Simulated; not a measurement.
# Band-structure calculation of AlP

AlP (2 atoms in the cell), computed with DFT, PBEsol, all-electron LAPW, scalar-relativistic, no spin polarisation.

Figures and captions count atoms from 1; the log counts them from 0 in places.

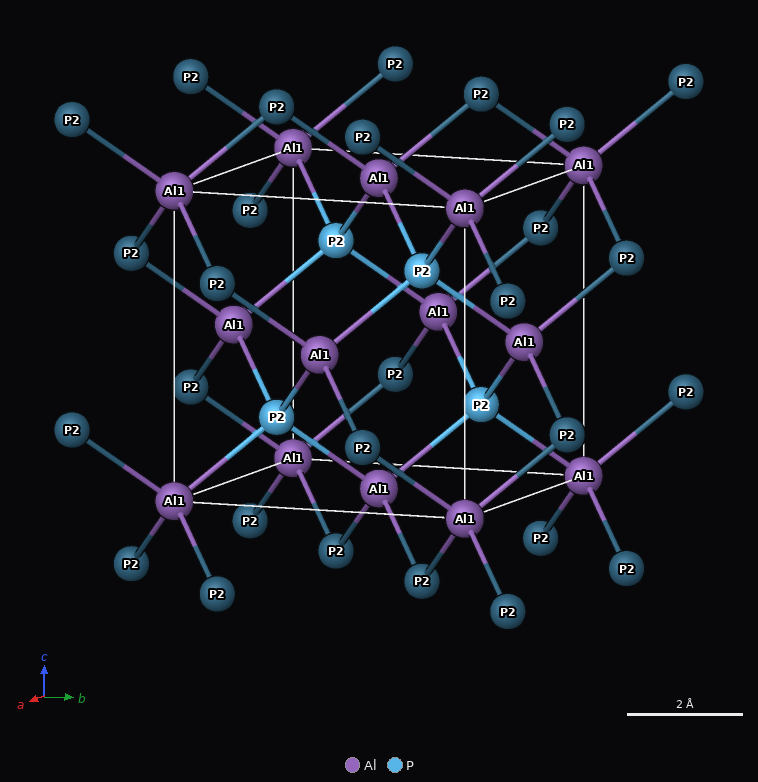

Figure 1. The structure as given in the input (ball-and-stick view of the cell 4 times as large as that of the calculation, set on its symmetry axes, seen slightly off an axis; neighbours outside the cell are drawn fainter; atoms are numbered from 1 in the order of the input). An atom can appear more than once, as a periodic image. Near neighbours in the periodic cell (some may lie outside the picture): Al has 4 P at 2.37 Å; P has 4 Al at 2.37 Å.

### Input file
```yaml
crystal:
  lattice:
    - [0.0, 2.7349947702, 2.7349947702]
    - [2.7349947702, 0.0, 2.7349947702]
    - [2.7349947702, 2.7349947702, 0.0]
  atoms:
    - { symbol: Al, position: [0.0, 0.0, 0.0] }
    - { symbol: P, position: [0.25, 0.25, 0.25] }
kpoints:
  mp_grid: { grid: [14, 14, 14] }
  band_path:
    path:
      - [0.0, 0.0, 0.0]
      - [-0.5, -0.5, 0.0]
      - [-0.375, -0.375, 0.25]
      - [-0.375, 0.0, 0.375]
      - [0.0, 0.0, 0.0]
      - [0.0, 0.0, 0.5]
      - [-0.5, -0.25, 0.25]
      - [-0.5, -0.5, 0.0]
    npoints: 14
scf:
  occupations: { method: fermi_dirac, width: 0.1 }
hamiltonian:
  xc: pbesol
  pseudopotentials: { kind: all_electron, lapw: { basis_error: 0.001 } }
output:
  forces: true
  stress: true
  eigenvalues: true
  populations: true
  dos: { projected: true, de: 0.2, e_range: [-14, 8] }
```

Launch command:
```bash
dft run input.yaml --threads 1 --pin off --max-ram 2048MiB --backend cpu --events-out ev --progress --plain --runs-dir out
```

### The program's output
```
Al: projections on atomic orbitals take those of the free atom 1s2 2s2 2p6 3s2 3p1, of charge +0.00 (hamiltonian.pseudopotentials.projection_atoms)
P: projections on atomic orbitals take those of the free atom 1s2 2s2 2p6 3s2 3p3, of charge +0.00 (hamiltonian.pseudopotentials.projection_atoms)
LAPW: plane waves up to 7.530 Å⁻¹, error target 1.0e-3 eV per atom; small_component_spin mean_spin; Al in spheres of 1.215 Å, 11 of its electrons in bands, Dirac shells []; P in spheres of 1.154 Å, 13 of its electrons in bands, Dirac shells [] (how accurate: hamiltonian.pseudopotentials.lapw.basis_error, Limitations)
Engine: dft, aarch64-unknown-linux-gnu
Pseudopotentials: kind: all_electron
Pseudopotential: Al, LAPW, valence charge 11, lapw/all_electron/scalar/gaussian/Al, Koelling and Harmon's equation, gaussian nucleus
Pseudopotential: P, LAPW, valence charge 13, lapw/all_electron/scalar/gaussian/P, Koelling and Harmon's equation, gaussian nucleus
Functional definition: PBEsol
  exchange = pbesol_x
  correlation = pbesol_c
Crystal: 2 atoms, lattice volume = 40.917 Å³
Basis set: ecut = 216.01429190574783 eV, 283 PW (Γ), exchange–correlation at level 2
Bands: 16, of which v1, the nominal top of the filled ones, is band 12 counted from 1 (11 counted from 0)
Symmetry: 24 space group operations
Space group: F-43m (ITA 216), of the structure as read, at distance tolerance 3.4e-5 Å
k-points: 104 of 2744 (time reversal used)
Non-local potential: Al, projectors of the file, none
Non-local potential: P, projectors of the file, none
Initial density: superposition of atomic densities (chi_scale 0.1, normalization cell, long waves kept (reshape's long-wave potential 0.00 eV rms))
Initial wavefunctions: plane waves of lowest kinetic energy (no species holds an atomic orbital)
Functional: x = pbesol(κ = 0.804, μ = 0.12345679012345678), c = pbesol(β = 0.046)
iter 1 solved again at ethr=4.78e-3 eV; its pass at ethr=1.00e-1 eV (dr2=1.15e0 eV) is discarded
SCF iter   1: F=—  HF=-15889.434600 eV  |F-HF|=—  |Δ(HF+E_count)|=         —  Δρ=4.37e-2  dr2=1.15e0  ethr=4.78e-3  ⟨swp⟩=2.0  Hψ=12102  notcnv=0
preconditioner: auto → none  [insulator: Δε(μ)=2.155 eV  Ē_g=10.193 eV  σ=0.100 eV  W_gap=1.00  n_scr=14 (ndim 8)  ℏωp=16.4 eV  f_vac=0.000  D(μ)=0.00/eV (n_scr^D=0)  ε∞_Penn≈3.6]
iter 2 solved again at ethr=2.83e-4 eV; its pass at ethr=4.78e-3 eV (dr2=6.78e-2 eV) is discarded
SCF iter   2: F=—  HF=-15889.094496 eV  |F-HF|=—  |Δ(HF+E_count)|=   3.40e-1  Δρ=1.48e-2  dr2=6.75e-2  ethr=2.83e-4  ⟨swp⟩=2.0  Hψ=8297  notcnv=0
SCF iter   3: F=—  HF=-15889.078677 eV  |F-HF|=—  |Δ(HF+E_count)|=         —  Δρ=5.86e-3  dr2=1.16e-2  ethr=2.81e-4  ⟨swp⟩=2.0  Hψ=4267  notcnv=0
the basis was enlarged: its passes take 230.2 KiB over the memory plan, 1 of 1 planned eigensolver slots
SCF iter   4: F=—  HF=-15889.077174 eV  |F-HF|=—  |Δ(HF+E_count)|=   1.50e-3  Δρ=4.09e-4  dr2=3.97e-5  ethr=4.82e-5  ⟨swp⟩=2.0  Hψ=4270  notcnv=0
SCF iter   5: F=—  HF=-15889.077191 eV  |F-HF|=—  |Δ(HF+E_count)|=   1.69e-5  Δρ=6.04e-5  dr2=8.79e-7  ethr=1.66e-7  ⟨swp⟩=3.0  Hψ=4588  notcnv=0
SCF iter   6: F=-15889.077192 eV  HF=-15889.077192 eV  |F-HF|=4.20e-8  |Δ(HF+E_count)|=   3.35e-7  Δρ=1.23e-5  dr2=3.79e-8  ethr=3.66e-9  ⟨swp⟩=3.0  Hψ=4483  notcnv=0
SCF 1 converged in 6 iterations: F = -15889.077192 eV  dr2 = 3.79e-8
NSCF: frozen V_eff on 99 k-points
SCF converged after 6 iterations
Free energy (F): -15889.077192 eV
Harris-Foulkes:  -15889.077192 eV  (|F-HF|=4.20e-8)
Internal energy: -15889.077173 eV  (E = F + TS)
E sigma→0 (E₀):  -15889.077182 eV
Entropy (-TS):   -0.000019 eV (-0.009 meV/atom)
Fermi energy:    6.981597 eV
--- Per-component energies (eV) ---
  E_band       = -1510.083848
  E_kinetic    = 15932.107285
  E_xc         = -1109.279191
  E_electrostatic = -30711.905267  (all electrons and nuclei)
  E_smearing   = -0.000019  (= −TS)
  E_closure    = 0.000000  (closes the sum)
  E_atoms      = -15878.092778  (free atoms, spherical and without spin; not in F)
  Σ components = -15889.077192   (vs F -15889.077192, Δ=0.00e0)
  Basis errors (estimates in eV, not in F): energy 4.9e-4 per atom: plane waves 4.4e-4 (2.7e-4 summed), levels above the bands 2.8e-29, relativity 6.7e-9, radial functions 4.3e-5, core shells 2.0e-13; eigenvalues (radial functions only) 1.2e-6; not estimated: angular momenta, meshes, grids; target (lapw.basis_error) 1.0e-3; muffin-tin radii Al 1.215 Å, P 1.154 Å
--- Forces (eV/Å), atoms counted from 1 ---
  atom   1  Al     0.00000000     0.00000000     0.00000000
  atom   2  P     -0.00000000     0.00000000    -0.00000000
  max |Σ_I F_I| component: 2.08e-17 eV/Å
--- Stress (GPa, compression-positive) ---
       -0.031131       0.000000       0.000000
        0.000000      -0.031131       0.000000
        0.000000       0.000000      -0.031131
  P = ⅓ Tr σ = -0.0311 GPa (-0.311 kbar)
--- Band table (eV; the first three rows and the last of 104) ---
  k-point 0: bands = ["-160.2674", "-110.9964", "-110.9964", "-110.9964", "-95.9115", "-57.5903", "-57.5903", "-57.5903", "-5.3192", "6.1764", "6.1764", "6.1764", "9.3245", "10.6720", "10.6720", "10.6720"]
  k-point 1: bands = ["-160.2674", "-110.9964", "-110.9964", "-110.9964", "-95.9115", "-57.5903", "-57.5903", "-57.5903", "-5.2623", "5.6841", "6.1237", "6.1237", "9.6248", "10.7544", "10.7757", "10.7757"]
  k-point 2: bands = ["-160.2674", "-110.9964", "-110.9964", "-110.9964", "-95.9115", "-57.5904", "-57.5903", "-57.5903", "-5.0948", "4.6605", "5.9882", "5.9882", "9.7480", "11.0214", "11.0214", "11.3938"]
  k-point 103: bands = ["-160.2674", "-110.9964", "-110.9964", "-110.9964", "-95.9115", "-57.5906", "-57.5905", "-57.5905", "-2.9244", "1.2241", "3.0302", "3.3615", "10.1277", "11.3491", "12.7643", "12.9490"]
--- Löwdin populations: 2 sites ---
  site symbol       q [e]
     0     Al     12.6479
     1      P     15.2942
  spilling = 0.002067 (of n_electrons = 28.000000)
```

### File dos.tsv
```
# E-E_F[eV]	g_bin_mean(E)[states/eV]	N(E)
# format = dft-dos/2
# fermi_ev = 6.981597
# fermi_mp_grid = 14 14 14
# fermi_mp_shift = 0 0 0
# g_bin_mean(E): the states in a bin one row spacing wide, centred on E, divided by that spacing. States that the method places at a single energy (under output.dos.method: tetrahedron, those of a tetrahedron whose four corners have one energy) are counted whole in the row whose bin holds that energy (on the edge of two bins, in the lower row). The sum of g_bin_mean over a run of rows, times the row spacing, is the number of states from half a spacing under the first of them to half a spacing over the last (a plain sum, not the trapezoid rule).
-14.000000	0.000000e0	1.600000e1
-13.800000	0.000000e0	1.600000e1
-13.600000	0.000000e0	1.600000e1
-13.400000	0.000000e0	1.600000e1
-13.200000	0.000000e0	1.600000e1
-13.000000	0.000000e0	1.600000e1
-12.800000	0.000000e0	1.600000e1
-12.600000	0.000000e0	1.600000e1
-12.400000	2.555975e-8	1.600000e1
-12.200000	1.163127e-1	1.600691e1
-12.000000	2.436417e-1	1.604494e1
-11.800000	3.335724e-1	1.610311e1
-11.600000	4.189359e-1	1.617854e1
-11.400000	5.089430e-1	1.627101e1
-11.200000	6.125730e-1	1.638270e1
-11.000000	7.476359e-1	1.651742e1
-10.800000	9.571637e-1	1.668539e1
-10.600000	1.415676e0	1.692042e1
-10.400000	1.501299e0	1.722003e1
-10.200000	1.560149e0	1.752356e1
-10.000000	1.584098e0	1.786149e1
-9.800000	0.000000e0	1.800000e1
-9.600000	0.000000e0	1.800000e1
-9.400000	0.000000e0	1.800000e1
-9.200000	0.000000e0	1.800000e1
-9.000000	0.000000e0	1.800000e1
-8.800000	0.000000e0	1.800000e1
-8.600000	0.000000e0	1.800000e1
-8.400000	0.000000e0	1.800000e1
-8.200000	0.000000e0	1.800000e1
-8.000000	0.000000e0	1.800000e1
-7.800000	0.000000e0	1.800000e1
-7.600000	0.000000e0	1.800000e1
-7.400000	0.000000e0	1.800000e1
-7.200000	0.000000e0	1.800000e1
-7.000000	0.000000e0	1.800000e1
-6.800000	0.000000e0	1.800000e1
-6.600000	0.000000e0	1.800000e1
-6.400000	9.828583e-3	1.800000e1
-6.200000	3.472632e-1	1.802889e1
-6.000000	1.062358e0	1.815341e1
-5.800000	2.855565e0	1.852544e1
-5.600000	1.325993e0	1.901086e1
-5.400000	8.085126e-1	1.920659e1
-5.200000	5.846768e-1	1.934423e1
-5.000000	4.814023e-1	1.944922e1
-4.800000	3.869770e-1	1.953646e1
-4.600000	3.267558e-1	1.960617e1
-4.400000	2.965117e-1	1.966761e1
-4.200000	7.799514e-1	1.975747e1
-4.000000	1.246192e0	1.998510e1
-3.800000	1.094235e0	2.021362e1
-3.600000	1.046146e0	2.042405e1
-3.400000	1.121345e0	2.063961e1
-3.200000	1.265156e0	2.087808e1
-3.000000	1.542765e0	2.115107e1
-2.800000	1.765428e0	2.149415e1
-2.600000	1.696790e0	2.184165e1
-2.400000	1.678371e0	2.217728e1
-2.200000	1.615396e0	2.250700e1
-2.000000	1.605570e0	2.282851e1
-1.800000	1.612905e0	2.315051e1
-1.600000	1.432470e0	2.346860e1
-1.400000	9.131889e-1	2.369759e1
-1.200000	6.470045e-1	2.384976e1
-1.000000	3.980544e-1	2.395758e1
-0.800000	5.318584e-2	2.400000e1
-0.600000	0.000000e0	2.400000e1
-0.400000	0.000000e0	2.400000e1
-0.200000	0.000000e0	2.400000e1
0.000000	0.000000e0	2.400000e1
0.200000	0.000000e0	2.400000e1
0.400000	0.000000e0	2.400000e1
0.600000	6.433716e-4	2.400000e1
0.800000	5.461220e-2	2.400312e1
1.000000	1.414829e-1	2.402300e1
1.200000	2.186748e-1	2.405931e1
1.400000	3.075194e-1	2.411142e1
1.600000	4.050512e-1	2.418267e1
1.800000	5.522245e-1	2.427664e1
2.000000	7.224332e-1	2.440283e1
2.200000	9.845979e-1	2.457132e1
2.400000	1.349474e0	2.480104e1
2.600000	1.863347e0	2.512128e1
2.800000	1.894944e0	2.551408e1
3.000000	1.829155e0	2.588811e1
3.200000	9.542957e-1	2.617911e1
3.400000	4.811447e-1	2.630981e1
3.600000	7.128899e-1	2.640848e1
3.800000	2.046318e0	2.664439e1
4.000000	2.491665e0	2.715930e1
4.200000	1.666020e0	2.759428e1
4.400000	1.391561e0	2.787367e1
4.600000	1.417354e0	2.815279e1
4.800000	1.672010e0	2.845202e1
5.000000	1.318278e0	2.877027e1
5.200000	1.191072e0	2.901273e1
5.400000	1.446037e0	2.926870e1
5.600000	1.264776e0	2.956478e1
5.800000	1.094606e0	2.977978e1
6.000000	1.148746e0	3.001420e1
6.200000	1.032450e0	3.023054e1
6.400000	9.329008e-1	3.042432e1
6.600000	1.169534e0	3.061566e1
6.800000	1.400336e0	3.091012e1
7.000000	9.523135e-1	3.113120e1
7.200000	8.670516e-1	3.131414e1
7.400000	7.452702e-1	3.147315e1
7.600000	4.302832e-1	3.158885e1
7.800000	3.586781e-1	3.166820e1
8.000000	3.109974e-1	3.173331e1
```

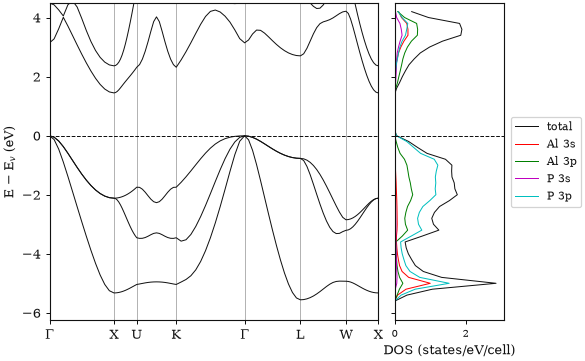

Figure 2. Band structure along Γ–X–U–K–Γ–L–W–X and density of states (projected on atomic shells), with energies from the valence-band top. There is a gap of 1.45 eV on this path, indirect, from Γ to X.

### Results in brief

| quantity | value |
| --- | --- |
| outcome | converged |
| space group (tolerance 0.01 Å) | F-43m (216) |
| electrons in bands | 24 |
| free energy | −15889.0772 eV |
| Fermi energy | 6.982 eV |
| pressure | −0.03 GPa |
| electronic character | gap of 1.45 eV |
| largest force (length of the vector) | under 0.001 eV/Å |
| hardware | 1 thread of Arm Neoverse V1, 112 GiB of memory available, shared host |
| wall time | 24 s |
| peak memory | 0.3 GiB |
